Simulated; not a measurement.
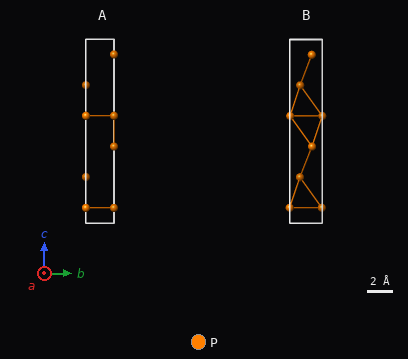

Two geometries of solid P (a generated structure, set up in P3_121) (coarse preliminary run), drawn at one scale. One is the start of a relaxation, the other its converged end. The picture is a ball-and-stick view of the cell of the calculation, seen along the a axis.

Theory: DFT PBE, scalar-relativistic, plane waves, PAW. Set-up: plane-wave cutoff 420 eV; k-point mesh 6 × 6 × 2; occupations gaussian; smearing width 0.1 eV; no spin polarisation; cell and atoms relaxed; force threshold 0.04 eV/Å; at most 70 steps.

Which one is relaxed?

Answer. Structure A is the relaxed one. The largest moves relative to the cell, 0.82 Å, are those of P atoms. Cell: a = b 2.986 → 2.606 Å (−12.7 %), c 14.786 → 14.810 Å (+0.2 %). Volume −23.7 %. Among the contacts that change: P–P 3.024 → 3.594 Å, P–P 3.046 → 3.588 Å, P–P 2.963 → 2.474 Å, P–P 2.950 → 2.462 Å. The space group (tolerance 0.01 Å) goes from P3_121 (No. 152) to P6/mmm (No. 191). After 12 accepted moves (15 points after the start) the energy has fallen by 3.772 eV per cell of the calculation. The largest force component goes from 0.14 to 0.022 eV/Å. The pressure goes from −15.17 to −0.18 GPa. The line search rejected the trial steps at points 9, 11 of the run, counted from 0. At 1 point the geometry stayed and the basis and grid were re-selected for the new cell (energy shift of 1.3 meV per cell of the calculation at most each time).

Timing: the PBE cell relaxation behind this (6 atoms in its input) took 49 s of wall time on one thread of Arm Neoverse V2, with a peak memory of 0.32 GiB. The command was `dft run input.yaml --threads 1 --pin off --max-ram 2560MiB --backend cpu --events-out ev --progress --plain --runs-dir out`. The host was shared, so the time is rough. The program was a development build.
